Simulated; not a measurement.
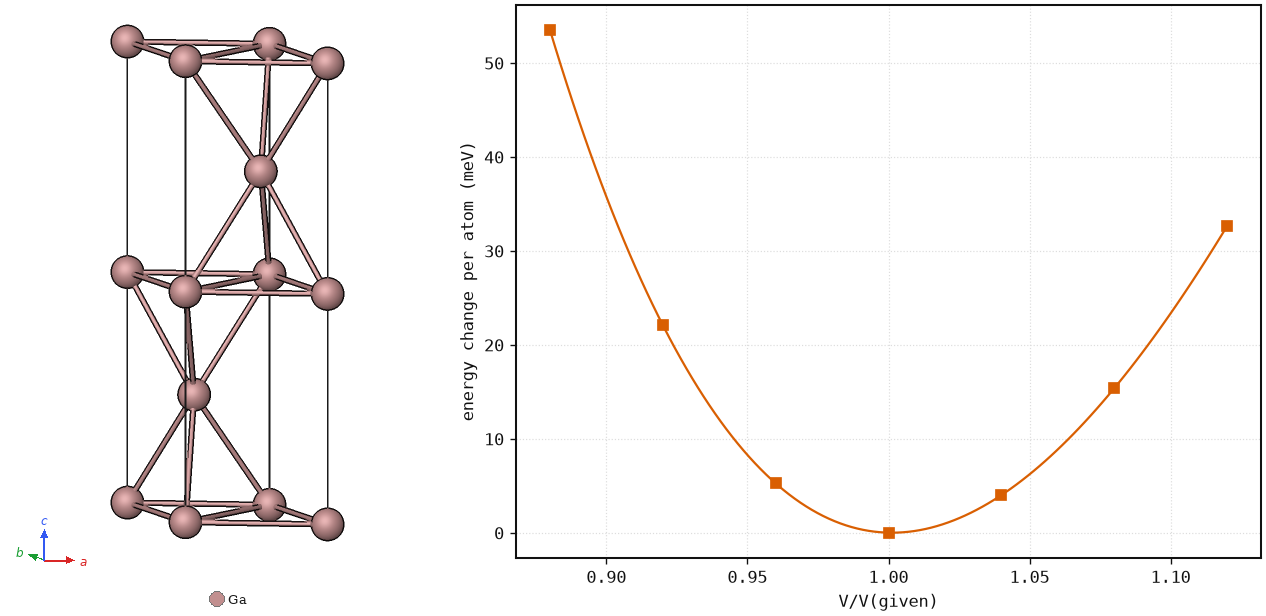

The plot gives the computed energy change per atom against V/V(given) for Ga, space group P6_3/mmc (No. 194). The conventional cell is drawn beside the plot.

The given structure:
```yaml
crystal:
  lattice:
    - [2.99406, 0.00000, 0.00000]
    - [-1.49703, 2.59293, 0.00000]
    - [0.00000, 0.00000, 9.77575]
  atoms:
    - { symbol: Ga, position: [0.00000, 0.00000, 0.00000] }
    - { symbol: Ga, position: [0.00000, 0.00000, 0.50000] }
    - { symbol: Ga, position: [0.33333, 0.66667, 0.25000] }
    - { symbol: Ga, position: [0.66667, 0.33333, 0.75000] }
```

How it was computed, with an electronic-structure code: plane-wave DFT, scalar-relativistic PAW made under PBE with cores redone for the functional, no dispersion; the given relaxed cell is scaled uniformly, energy at zero smearing counts from the unscaled cell, pressure at the given Fermi-Dirac smearing is positive in compression. Level: PBE, no spin polarisation.

- wave cutoff: 420 eV
- smearing width: 0.1 eV
- k mesh: 14×14×4

V(given) is 18.97 Å³/atom.

From this curve and the settings, what does the calculation give for the pressure at the same points?

The pressure falls from 8.47 GPa at V/V(given) 0.88 to −4.13 GPa at 1.12, and changes sign near 1.00.

```csv
V/V(given),pressure (GPa)
0.88,8.47
0.92,5.01
0.96,2.26
1.00,0.08
1.04,-1.66
1.08,-3.04
1.12,-4.13
```

Timing: 7 timed runs behind this (PBE equation of state; inputs of 4 atoms) took 12 to 16 s of wall time each (median 14 s), on one thread (processor not recorded). The program was a development build.
